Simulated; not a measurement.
**CoSi: a changed input and its effect**

System: CoSi (F-43m, 2 atoms in the cell).
Method of run 1: DFT, PBE, all-electron LAPW, scalar-relativistic, spin-polarised.

Its volume is 0.95 times that of the source entry. Text and figures count atoms from 1; the logs count them from 0 in places.

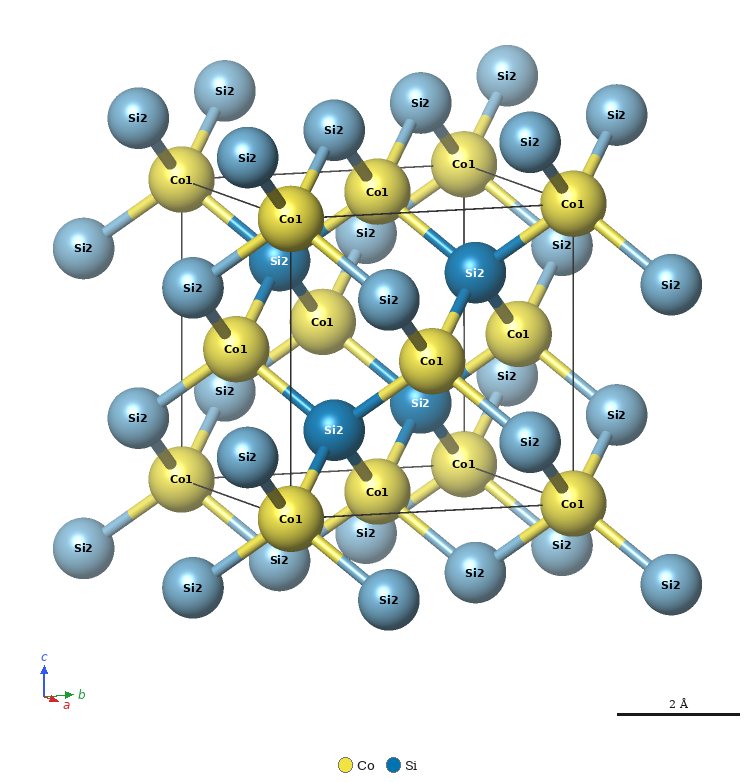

Figure 1. The input geometry (ball-and-stick view of the cell 4 times as large as that of the calculation, set on its symmetry axes, seen slightly off an axis; neighbours outside the cell are drawn fainter; atoms are numbered from 1 in the order of the input).

Input, run 1:
```yaml
crystal:
  lattice:
    - [0.0, 2.50129221, 2.50129221]
    - [2.50129221, 0.0, 2.50129221]
    - [2.50129221, 2.50129221, 0.0]
  atoms:
    - { symbol: Co, position: [0.0, 0.0, 0.0], spin: 1.7 }
    - { symbol: Si, position: [0.25, 0.25, 0.25] }
magnetization:
  spin_polarized: true
kpoints:
  mp_grid: { grid: [14, 14, 14] }
scf:
  occupations: { method: fermi_dirac, width: 0.08 }
hamiltonian:
  xc: pbe
  pseudopotentials: { kind: all_electron, lapw: { basis_error: 0.001 } }
output:
  forces: true
  stress: true
  eigenvalues: true
  populations: true
```

Command:
```bash
dft run input.yaml --threads 1 --pin off --max-ram 3072MiB --backend cpu --events-out ev --progress --plain --runs-dir out
```

Hardware: 1 thread of Arm Neoverse V2, 24 GiB of memory available, shared host.

Output, shortened to warnings, some set-up lines, iterations and results (run 1):
```
WARN: the starting moments were not kept: the SCF closed with an absolute magnetisation of 7.8e-7 μB, where they sum to 1.7 μB in size (1 site). That is at most 0.1 of that sum. Measured as dr2_m measures the in/out step, that magnetisation stands 7.7e-14 eV from none, at or under the dr2_threshold of 1.0e-7 eV: it is no larger than a step whose dr2_m would equal this threshold. The system may …
Basis set: ecut = 354.96242410253194 eV, 531 PW (Γ), exchange–correlation at level 2
Symmetry: 24 space group operations
k-points: 104 of 2744 (time reversal used)
Initial density: superposition of atomic densities (chi_scale 0.1, normalization cell)
[...]
SCF iter   1: F=—  HF=-45809.398028 eV  |F-HF|=—  |Δ(HF+E_count)|=         —  Δρ=6.48e-2 (↑3.35e-2 ↓6.48e-2)  dr2=9.84e-1  dr2_m=5.85e-1  M=0.208 μB ∫|m|=0.339 μB  β_m=0.30  …
SCF iter   2: F=—  HF=-45809.330380 eV  |F-HF|=—  |Δ(HF+E_count)|=   6.76e-2  Δρ=4.48e-2 (↑2.88e-2 ↓4.48e-2)  dr2=3.99e-1  dr2_m=3.27e-1  M=0.149 μB ∫|m|=0.270 μB  β_m=0.63  …
SCF iter   3: F=—  HF=-45809.922173 eV  |F-HF|=—  |Δ(HF+E_count)|=   5.92e-1  Δρ=3.28e-2 (↑2.07e-2 ↓3.28e-2)  dr2=1.24e0  dr2_m=1.34e-2  M=0.031 μB ∫|m|=0.094 μB  β_m=0.47  …
SCF iter   4: F=—  HF=-45809.068372 eV  |F-HF|=—  |Δ(HF+E_count)|=   8.54e-1  Δρ=4.04e-3 (↑4.04e-3 ↓3.11e-3)  dr2=2.17e-2  dr2_m=3.45e-4  M=0.001 μB ∫|m|=0.046 μB  β_m=0.74  …
SCF iter   5: F=—  HF=-45809.075730 eV  |F-HF|=—  |Δ(HF+E_count)|=         —  Δρ=2.18e-3 (↑2.18e-3 ↓1.95e-3)  dr2=8.33e-3  dr2_m=5.89e-5  M=0.002 μB ∫|m|=0.025 μB  β_m=0.87  …
SCF iter   6: F=—  HF=-45809.076665 eV  |F-HF|=—  |Δ(HF+E_count)|=   9.35e-4  Δρ=6.98e-4 (↑6.98e-4 ↓6.69e-4)  dr2=9.45e-4  dr2_m=6.26e-7  M=-0.000 μB ∫|m|=0.001 μB  β_m=0.93  …
SCF iter   7: F=—  HF=-45809.076595 eV  |F-HF|=—  |Δ(HF+E_count)|=   6.95e-5  Δρ=1.83e-4 (↑1.83e-4 ↓1.44e-4)  dr2=3.99e-5  dr2_m=3.70e-7  M=-0.000 μB ∫|m|=0.001 μB  β_m=0.94  …
SCF iter   8: F=—  HF=-45809.076608 eV  |F-HF|=—  |Δ(HF+E_count)|=   1.22e-5  Δρ=4.80e-5 (↑3.10e-5 ↓4.80e-5)  dr2=1.68e-6  dr2_m=1.09e-7  M=-0.000 μB ∫|m|=0.001 μB  β_m=0.91  …
SCF iter   9: F=—  HF=-45809.076608 eV  |F-HF|=—  |Δ(HF+E_count)|=   6.59e-7  Δρ=1.53e-5 (↑8.55e-6 ↓1.53e-5)  dr2=1.81e-7  dr2_m=9.66e-9  M=-0.000 μB ∫|m|=0.000 μB  β_m=0.95  …
SCF iter  10: F=—  HF=-45809.076608 eV  |F-HF|=—  |Δ(HF+E_count)|=   6.44e-8  Δρ=3.34e-6 (↑2.97e-6 ↓3.34e-6)  dr2=1.34e-8  dr2_m=1.20e-10  M=-0.000 μB ∫|m|=0.000 μB  β_m=0.98 …
SCF iter  11: F=—  HF=-45809.076608 eV  |F-HF|=—  |Δ(HF+E_count)|=   5.92e-9  Δρ=1.09e-6 (↑8.94e-7 ↓1.09e-6)  dr2=1.62e-9  dr2_m=2.61e-11  M=-0.000 μB ∫|m|=0.000 μB  β_m=0.99 …
SCF iter  12: F=—  HF=-45809.076608 eV  |F-HF|=—  |Δ(HF+E_count)|=  2.47e-10  Δρ=3.27e-7 (↑3.20e-7 ↓3.27e-7)  dr2=1.87e-10  dr2_m=5.75e-13  M=0.000 μB ∫|m|=0.000 μB  β_m=0.99 …
SCF iter  13: F=-45809.076608 eV  HF=-45809.076608 eV  |F-HF|=4.37e-10  |Δ(HF+E_count)|=  1.38e-10  Δρ=2.64e-7 (↑2.43e-7 ↓2.64e-7)  dr2=1.13e-10  dr2_m=5.51e-14  M=0.000 μB …
SCF 1 converged in 13 iterations: F = -45809.076608 eV  dr2 = 1.13e-10
WARN: the starting moments were not kept: the SCF closed with an absolute magnetisation of 7.8e-7 μB, where they sum to 1.7 μB in size (1 site). That is at most 0.1 of that sum. Measured as dr2_m measures the in/out step, that magnetisation stands 7.7e-14 eV from none, at or under the dr2_threshold …
SCF converged after 13 iterations
Magnetization: 0.0000 μB (14.5000 up, 14.5000 down)
Absolute magnetization: 0.0000 μB (∫|ρ↑−ρ↓|)
Spin contamination: 0.0000 ħ² per cell (⟨S²⟩ above its minimum at these occupations)
Per-site moments (μB) at R_I (Å): [(4.1824825736114235e-7, 1.1712426994230625), (-1.3109135998945476e-7, 0.994939864446422)]
Free energy (F): -45809.076608 eV
Harris-Foulkes:  -45809.076608 eV  (|F-HF|=4.37e-10)
Internal energy: -45809.055672 eV  (E = F + TS)
E sigma→0 (E₀):  -45809.066140 eV
Entropy (-TS):   -0.020936 eV (-10.468 meV/atom)
Fermi energy:    10.678157 eV
--- Per-component energies (eV) ---
  E_band       = -1062.960393
  E_kinetic    = 46398.611096
  E_xc         = -2193.373480
  E_electrostatic = -90014.293288  (all electrons and nuclei)
  E_smearing   = -0.020936  (= −TS)
  E_closure    = 0.000000  (closes the sum)
  E_atoms      = -45796.146146  (free atoms, spherical and without spin; not in F)
[...]
```

For run 2 the input was changed thus:
```diff
-  mp_grid: { grid: [14, 14, 14] }
+  mp_grid: { grid: [7, 7, 7] }
+basis:
+  xc_grid: 1
```

How does run 2 compare with run 1?

The free energy of run 2 is 0.10 meV per atom lower, the joint effect of these numerical settings. The SCF takes 12 iterations against 13. The irreducible k-points go from 104 to 20. On the same kind of shared host run 2 took about 0.22 times as long.

Output, shortened to warnings, some set-up lines, iterations and results (run 2):
```
WARN: the starting moments were not kept: the SCF closed with an absolute magnetisation of 4.6e-6 μB, where they sum to 1.7 μB in size (1 site). That is at most 0.1 of that sum. Measured as dr2_m measures the in/out step, that magnetisation stands 2.9e-12 eV from none, at or under the dr2_threshold of 1.0e-7 eV: it is no larger than a step whose dr2_m would equal this threshold. The system may …
Basis set: ecut = 354.96242410253194 eV, 531 PW (Γ), exchange–correlation at level 1
Symmetry: 24 space group operations
k-points: 20 of 343 (time reversal used)
Initial density: superposition of atomic densities (chi_scale 0.1, normalization cell)
[...]
SCF iter   1: F=—  HF=-45809.394197 eV  |F-HF|=—  |Δ(HF+E_count)|=         —  Δρ=6.51e-2 (↑3.38e-2 ↓6.51e-2)  dr2=9.83e-1  dr2_m=5.93e-1  M=0.190 μB ∫|m|=0.342 μB  β_m=0.30  …
SCF iter   2: F=—  HF=-45809.335543 eV  |F-HF|=—  |Δ(HF+E_count)|=   5.87e-2  Δρ=4.52e-2 (↑2.92e-2 ↓4.52e-2)  dr2=4.00e-1  dr2_m=3.35e-1  M=0.126 μB ∫|m|=0.266 μB  β_m=0.64  …
SCF iter   3: F=—  HF=-45809.977058 eV  |F-HF|=—  |Δ(HF+E_count)|=   6.42e-1  Δρ=3.26e-2 (↑2.19e-2 ↓3.26e-2)  dr2=1.29e0  dr2_m=9.97e-3  M=0.033 μB ∫|m|=0.095 μB  β_m=0.48  …
SCF iter   4: F=—  HF=-45809.068179 eV  |F-HF|=—  |Δ(HF+E_count)|=   9.09e-1  Δρ=4.23e-3 (↑4.23e-3 ↓3.21e-3)  dr2=2.13e-2  dr2_m=6.59e-4  M=0.000 μB ∫|m|=0.046 μB  β_m=0.74  …
SCF iter   5: F=—  HF=-45809.076120 eV  |F-HF|=—  |Δ(HF+E_count)|=         —  Δρ=2.22e-3 (↑2.22e-3 ↓2.03e-3)  dr2=8.87e-3  dr2_m=6.92e-5  M=0.003 μB ∫|m|=0.028 μB  β_m=0.87  …
SCF iter   6: F=—  HF=-45809.076848 eV  |F-HF|=—  |Δ(HF+E_count)|=   7.28e-4  Δρ=6.82e-4 (↑6.56e-4 ↓6.82e-4)  dr2=8.89e-4  dr2_m=3.66e-7  M=0.000 μB ∫|m|=0.001 μB  β_m=0.92  …
SCF iter   7: F=—  HF=-45809.076781 eV  |F-HF|=—  |Δ(HF+E_count)|=   6.64e-5  Δρ=1.77e-4 (↑1.77e-4 ↓1.43e-4)  dr2=3.24e-5  dr2_m=5.39e-7  M=-0.000 μB ∫|m|=0.001 μB  β_m=0.96  …
SCF iter   8: F=—  HF=-45809.076799 eV  |F-HF|=—  |Δ(HF+E_count)|=   1.78e-5  Δρ=4.66e-5 (↑2.94e-5 ↓4.66e-5)  dr2=1.55e-6  dr2_m=1.15e-7  M=-0.000 μB ∫|m|=0.001 μB  β_m=0.89  …
SCF iter   9: F=—  HF=-45809.076799 eV  |F-HF|=—  |Δ(HF+E_count)|=   1.91e-7  Δρ=1.45e-5 (↑8.80e-6 ↓1.45e-5)  dr2=1.51e-7  dr2_m=1.01e-8  M=-0.000 μB ∫|m|=0.000 μB  β_m=0.95  …
SCF iter  10: F=—  HF=-45809.076799 eV  |F-HF|=—  |Δ(HF+E_count)|=   7.59e-8  Δρ=3.18e-6 (↑2.88e-6 ↓3.18e-6)  dr2=1.30e-8  dr2_m=1.39e-10  M=-0.000 μB ∫|m|=0.000 μB  β_m=0.97 …
SCF iter  11: F=—  HF=-45809.076799 eV  |F-HF|=—  |Δ(HF+E_count)|=   4.39e-9  Δρ=8.66e-7 (↑8.00e-7 ↓8.66e-7)  dr2=1.29e-9  dr2_m=6.67e-12  M=0.000 μB ∫|m|=0.000 μB  β_m=0.99  …
SCF iter  12: F=-45809.076799 eV  HF=-45809.076799 eV  |F-HF|=2.91e-10  |Δ(HF+E_count)|=  2.84e-10  Δρ=4.11e-7 (↑3.29e-7 ↓4.11e-7)  dr2=2.62e-10  dr2_m=1.27e-12  M=0.000 μB …
SCF 1 converged in 12 iterations: F = -45809.076799 eV  dr2 = 2.62e-10
WARN: the starting moments were not kept: the SCF closed with an absolute magnetisation of 4.6e-6 μB, where they sum to 1.7 μB in size (1 site). That is at most 0.1 of that sum. Measured as dr2_m measures the in/out step, that magnetisation stands 2.9e-12 eV from none, at or under the dr2_threshold …
SCF converged after 12 iterations
Magnetization: 0.0000 μB (14.5000 up, 14.5000 down)
Absolute magnetization: 0.0000 μB (∫|ρ↑−ρ↓|)
Spin contamination: 0.0000 ħ² per cell (⟨S²⟩ above its minimum at these occupations)
Per-site moments (μB) at R_I (Å): [(2.7013380812235255e-6, 1.1712426994230625), (-7.076190486898781e-7, 0.994939864446422)]
Free energy (F): -45809.076799 eV
Harris-Foulkes:  -45809.076799 eV  (|F-HF|=2.91e-10)
Internal energy: -45809.055658 eV  (E = F + TS)
E sigma→0 (E₀):  -45809.066229 eV
Entropy (-TS):   -0.021141 eV (-10.571 meV/atom)
Fermi energy:    10.631984 eV
--- Per-component energies (eV) ---
  E_band       = -1063.014080
  E_kinetic    = 46398.591878
  E_xc         = -2193.370645
  E_electrostatic = -90014.276891  (all electrons and nuclei)
  E_smearing   = -0.021141  (= −TS)
  E_closure    = 0.000000  (closes the sum)
  E_atoms      = -45796.146146  (free atoms, spherical and without spin; not in F)
[...]
```

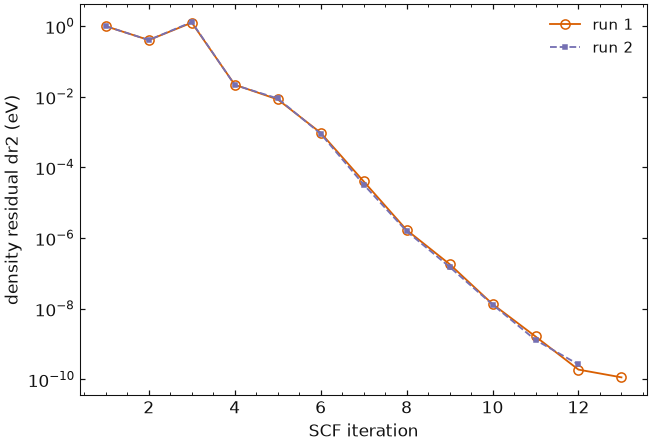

Figure 2. Convergence of the two runs: density residual dr2 against the SCF iteration. Run 1 takes 13 iterations in all, and run 2 takes 12.

The two runs side by side:

| quantity | run 1 | run 2 |
| --- | --- | --- |
| outcome | converged | converged |
| free energy per atom (eV) | −22904.5383 | −22904.5384 |
| energy per atom, smearing taken to zero (eV) | −22904.5331 | −22904.5331 |
| net moment of the cell (μB) | 0.00 | 0.00 |
| absolute moment of the cell (μB) | 0.00 | 0.00 |
| pressure (GPa) | 6.16 | 6.12 |
| largest force (eV/Å) | 0.000 | 0.000 |
| SCF iterations | 13 | 12 |
| irreducible k-points | 104 | 20 |
| plane waves at Γ | 531 | 531 |
| wall time (shared host) | 85 s | 19 s |

For both runs: Warnings: starting moments were lost or changed. For run 1: The cell is under a pressure of 6.2 GPa at this level, so it is not at its volume of zero pressure. For run 2: These settings are looser than, or depart from, a standard set-up, so the numbers are not reference values for this system.
